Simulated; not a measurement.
Tl

```
Tl
1.0
     3.38106    0.00000    0.00000
     0.00000    3.38106    0.00000
     0.00000    0.00000    3.38106
Tl
1
Direct
  0.00000 0.00000 0.00000
```

Space group Pm-3m; set up as Tl, simple cubic; a generated structure, not necessarily the stable one; a base cell at its own volume; computed without spin polarisation.

Theory: DFT, BLYP, plane waves (420 eV) with PAW, scalar-relativistic.

> Predict the valence pseudo-density and electron localisation function between the atoms.

Tl–Tl (3.38 Å): the density is about 0.12 e/Å³ at the midpoint; the ELF is about 0.20 at the midpoint; no localised pair shows between them.

> Metal or insulator at this level of theory?

It is metallic or semimetallic at this level of theory: no gap opens.

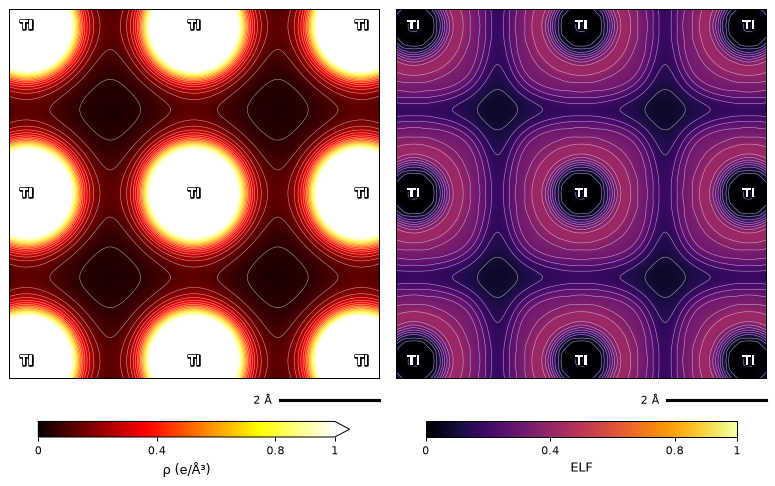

Computed valence pseudo-density and electron localisation function on the (100) plane of the conventional cell, in this order. 

In a PAW calculation such maps are meaningful between the atoms, not at the nuclei.

Timing: the BLYP equation of state behind this took 1.1 s (wall time) on 2 threads (processor not recorded). The program was a development build.
